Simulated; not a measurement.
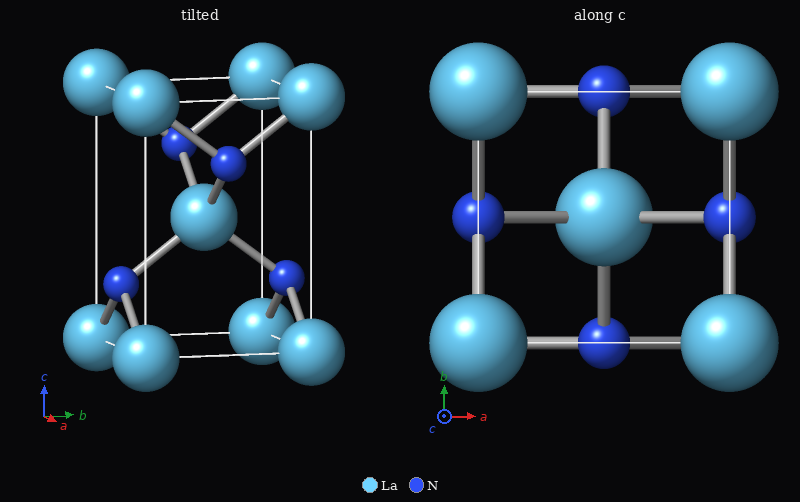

This ball-and-stick model is shown slightly off an axis and along the c axis. One conventional unit cell is framed, with atoms on its boundary repeated.

LaN, space group I-4m2 (No. 119), a = 3.88 Å, b = 3.88 Å, c = 5.78 Å, α = 90.00°, β = 90.00°, γ = 90.00°.

The numbers come from DFT, r2SCAN, plane waves, PAW, using wavefunction cutoff 500 eV, k-points about 0.24 Å⁻¹ apart, no spin polarisation.

### What does the calculation say: metal or gapped?

A semiconductor at this level, with a gap of 1.48 eV, indirect; the smallest direct gap is 2.40 eV.

### How far is the cell from zero pressure?

The computed pressure is 0.8 GPa (compressed: it would expand).

Its origin is a structure type filled with these elements by a generator (whether the compound takes this form wasn't checked). The cell was then strained or its atoms displaced on purpose. A calculation with the program used it as input.

The r2SCAN single point behind this (2 atoms in its input) took 3.4 s of wall time on 4 threads of Arm Neoverse V1, with a peak memory of 0.49 GiB. The host was shared with other jobs. The program was a development build.
